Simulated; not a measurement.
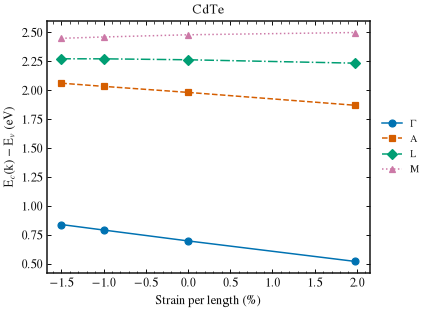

Lowest conduction level at each named k point, counted from the valence-band top at Γ. The names follow the standardised cell of this lattice; in reduced coordinates of the cell that was run, A is (0, 0, 0.5), L is (0.5, 0, 0.5) and M is (0.5, 0, 0).

System: wurtzite CdTe, space group P6_3mc, 4 atoms in the cell, relaxed with r2SCAN; unstrained, a = 4.634 Å, c = 7.596 Å (hexagonal axes). All lengths are scaled by the strain listed, and the atoms are relaxed again with r2SCAN. Points keep the names and reduced coordinates of the unstrained primitive cell. Level of theory: PBE, built-in PAW set, no spin polarisation, no spin-orbit coupling, 6×6×4 k mesh, 420 eV cutoff, Fermi-Dirac smearing of 0.02 eV.

**How does each level move from −1.5 % to +1.98 %?**

Γ falls by 0.32 eV, A falls by 0.19 eV, L falls by 0.04 eV and M rises by 0.05 eV.

**How fast do the levels move with strain?**

Straight lines through the points have slopes of −92 at Γ, −55 at A, −11 at L and +14 at M (meV for each 1 % of strain).

**Which of these conduction levels is lowest, and does that change?**

The lowest is the one at Γ, over the whole range, so among these points the gap stays direct.

The values:
| strain | Γ (eV) | A (eV) | L (eV) | M (eV) |
| --- | --- | --- | --- | --- |
| −1.5 % | 0.84 | 2.06 | 2.27 | 2.45 |
| −1 % | 0.79 | 2.03 | 2.27 | 2.46 |
| 0 % | 0.70 | 1.98 | 2.26 | 2.48 |
| +1.98 % | 0.52 | 1.87 | 2.23 | 2.50 |

Spin-orbit coupling is left out, which matters for Te. LDA, GGA and most meta-GGA functionals understate gaps. The usual form of CdTe is zincblende.

Cost: 4 timed runs behind this (PBE single point; inputs of 4 atoms) took 3.5 to 13 s of wall time each, on 2 to 4 threads of various Arm Neoverse processors. Launch command of the longest: `dft run input.yaml --threads 2 --pin off --max-ram 2211MiB --backend cpu --events-out ev --progress --plain --runs-dir out`. The hosts were shared with other jobs. The program was a development build.
